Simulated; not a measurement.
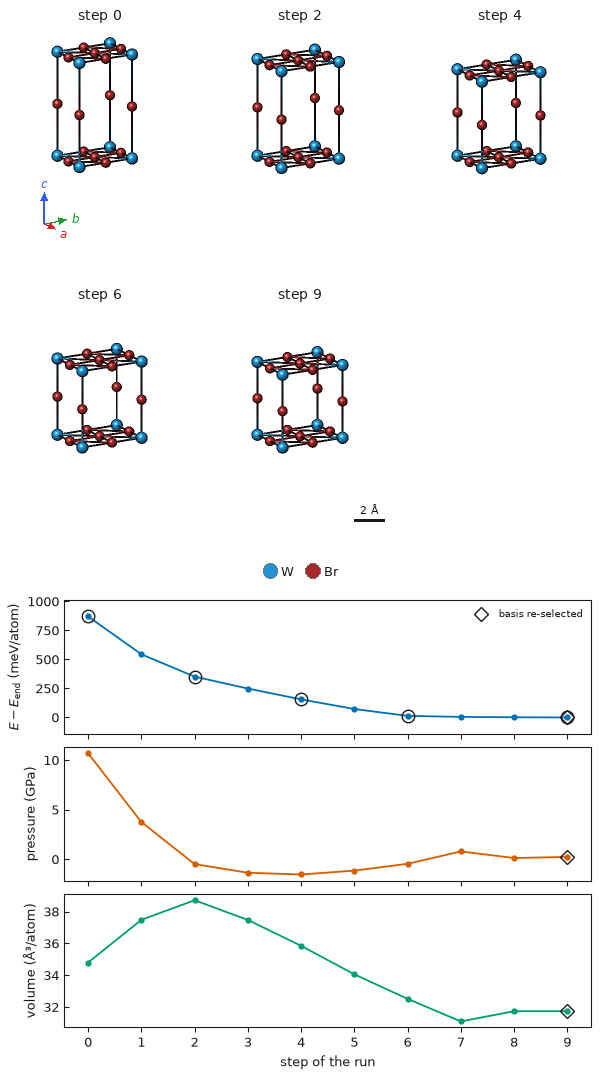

Frames of a relaxation of crystalline WBr4 (a generated structure, set up in P6/mmm) (coarse preliminary run), marked on the history of the run. The picture is a ball-and-stick view of the cell of the calculation, seen slightly off an axis.

Level of theory: DFT PBE, scalar-relativistic, plane waves, PAW. (plane-wave cutoff 420 eV; k-point mesh 6 × 6 × 4; occupations gaussian; smearing width 0.1 eV; collinear spin; cell and atoms relaxed; force threshold 0.04 eV/Å; at most 70 steps)

Q: What happens along the run?

A: Over 8 accepted moves (9 points after the start) the energy falls by 871 meV per atom. All forces vanish by symmetry, so only the cell relaxes. The pressure goes from 10.69 to 0.25 GPa. The SCF was repeated once at an unchanged geometry on a basis and grid sized afresh for the cell, which shifted the energy by 1.6 meV per atom at most. The atoms keep their places relative to the cell (all moves are under 0.005 Å). The volume changes by −8.8 %, with a = b 5.270 → 6.013 Å (+14.1 %), c 7.234 → 5.069 Å (−29.9 %). Among the contacts that change: Br–W 3.617 → 2.534 Å, Br–W 2.635 → 3.006 Å, Br–Br 2.635 → 3.006 Å. The space group stays P6/mmm (No. 191). Energy changes below include the shifts from bases selected anew. From step 0 to 2: volume +11.3 %, energy −519 meV per atom. From step 2 to 4: volume −7.4 %, energy −196 meV per atom. From step 4 to 6: volume −9.3 %, energy −142 meV per atom. From step 6 to 9: volume −2.4 %, energy −13.7 meV per atom.

```csv
step,"E − E(0), meV/atom","pressure, GPa","volume, Å³/atom",note
0,0.00,10.69,34.803,
1,-325.93,3.76,37.486,
2,-518.57,-0.48,38.718,
3,-621.42,-1.35,37.477,
4,-714.82,-1.52,35.850,
5,-797.86,-1.13,34.062,
6,-857.10,-0.45,32.516,
7,-865.75,0.80,31.101,
8,-869.17,0.14,31.742,
9,-870.77,0.25,31.742,"same geometry, new basis"
```

Timing: the PBE cell relaxation behind this (5 atoms in its input) needed 2.8 min of wall time on one thread of Arm Neoverse V2, with a peak memory of 0.51 GiB. Launch command: `dft run input.yaml --threads 1 --pin off --max-ram 2560MiB --backend cpu --events-out ev --progress --plain --runs-dir out`. The host was shared, so the time is rough. The program was a development build.
